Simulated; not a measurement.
ZrGeTe

```
Zr Te Ge
1.0
     3.76414    0.00000    0.00000
     0.00000    3.76414    0.00000
     0.00000    0.00000   10.07888
Zr Te Ge
2 2 2
Cartesian
  0.0000 1.8821 2.1616
  1.8821 0.0000 7.9173
  0.0000 1.8821 6.6027
  1.8821 0.0000 3.4762
  0.0000 0.0000 0.0000
  1.8821 1.8821 0.0000
```

Space group P4/nmm; built by placing these elements on a known structure type.

All numbers below come from DFT, PAW plane waves, r2SCAN.

### Predict the valence pseudo-density and electron localisation function between the atoms.

Zr–Ge (2.87 Å): the density is about 0.28 e/Å³ at the midpoint; the ELF peaks at about 0.65 in the valence shell of Ge, 1.2 Å from its nucleus, and is about 0.40 at the midpoint.
Bader's partition of the density gives Zr +1.62, Te −0.96 and Ge −0.65 e.

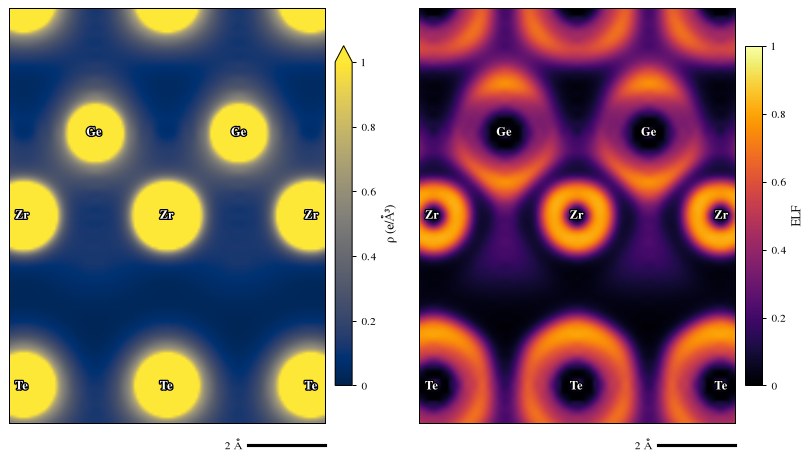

Computed valence pseudo-density and electron localisation function on the (010) plane of the conventional cell, in this order. 

Timing: the run behind this (6 atoms in its input) took 6.9 min of wall time on 2 threads of Arm Neoverse V1. Command: `dft run input.yaml --threads 2 --pin off --max-ram 3584MiB --backend cpu --events-out ev --progress --plain --runs-dir out`. The host was shared, so the time is rough. The program was a development build.
